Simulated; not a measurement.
System: PbSe.

Input file:

```
crystal:
  lattice:
    - [0.0, 2.9651541308, 2.9651541308]
    - [2.9651541308, 0.0, 2.9651541308]
    - [2.9651541308, 2.9651541308, 0.0]
  atoms:
    - { symbol: Pb, position: [0.0, 0.0, 0.0] }
    - { symbol: Se, position: [0.5, 0.5, 0.5] }
kpoints:
  mp_grid: { grid: [8, 8, 8] }
  band_path:
    path:
      - [0.0, 0.0, 0.0]
      - [0.5, 0.0, 0.5]
      - [0.625, 0.25, 0.625]
      - [0.375, 0.375, 0.75]
      - [0.5, 0.5, 0.5]
      - [0.5, 0.25, 0.75]
      - [-0.019531, -0.012695, 0.489583]
    npoints: 1
hamiltonian:
  xc: r2scan
scf:
  occupations: { method: fermi_dirac, width: 0.02 }
  n_extra_bands: 4
output:
  forces: true
  stress: true
  eigenvalues: true
  write_density: true
  write_potential: true
  elf: true
  volumetric_format: npy
```

Run with:

```sh
dft run input.yaml --threads 2 --pin off --max-ram 20275MiB --backend cpu --events-out ev --progress --plain --runs-dir out
```

Below, planes, directions and counts refer to the conventional cell (a = 5.93 Å, b = 5.93 Å, c = 5.93 Å, α = 90.00°, β = 90.00°, γ = 90.00°).

Space group Fm-3m; started from the rocksalt prototype, which need not be the ambient phase; changed on purpose from its base cell (hydrostatic strain -4.0%); computed pressure about 8 GPa in this cell.

Method: DFT, r2SCAN, plane waves, PAW.

Question: What can the converged valence pseudo-density and electron localisation function tell about the bonding?

Answer: Pb–Se (2.97 Å): the density is about 0.25 e/Å³ at the midpoint; the ELF is about 0.30 at the midpoint.

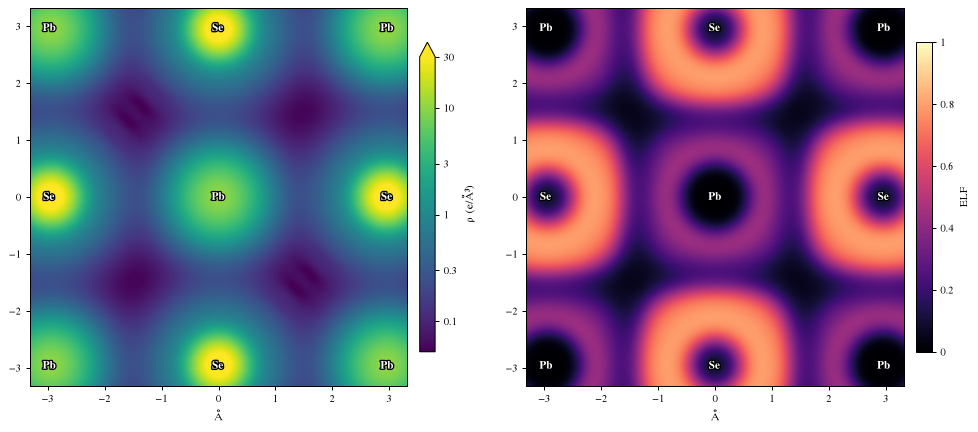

Computed valence pseudo-density and electron localisation function on the (010) plane of the conventional cell, in this order. 

In a PAW calculation such maps are meaningful between the atoms, not at the nuclei.

Timing: the r2SCAN single point behind this (2 atoms in its input) took 2.2 s of wall time on 2 threads of AMD EPYC 7R13 (Zen 3), with a peak memory of 0.52 GiB. The host was shared with other jobs. The program was a development build.
